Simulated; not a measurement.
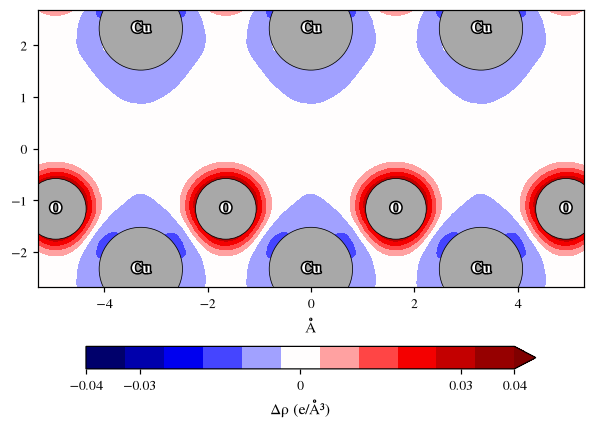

CuO. Difference of the valence pseudo-densities of two functionals at the same geometry, on the (101̄) plane of the calculation cell: one of LDA and RPBE less the other.

Both computed with an electronic-structure code (plane waves, PAW), on the same k-point mesh. Grey discs cover the atomic cores.

```xyz
2
Lattice="0.0000 2.3273 2.3273 2.3273 0.0000 2.3273 2.3273 2.3273 0.0000" Properties=species:S:1:pos:R:3 pbc="T T T"
Cu    0.0000    0.0000    0.0000
O     1.1636    1.1636    1.1636
```

### Which was subtracted from which, and what does the map show?

It is RPBE less LDA. Against LDA, RPBE gives less density around Cu (−0.007 e/Å³ on average at 1.0 Å from the nucleus), more density around O (+0.014 e/Å³ on average at 0.7 Å from the nucleus), less density in the space between the atoms (−0.002 e/Å³ on average) and a change of −0.010 e/Å³ at the midpoint of Cu–O.

Wall-clock times with 2 atoms in the input: RPBE band structure, 2.3 s; LDA band structure, 3 s. They ran on 2 threads of Arm Neoverse V1. The times give a sense of scale, and aren't a controlled comparison. The hosts were shared, and the program was a development build.
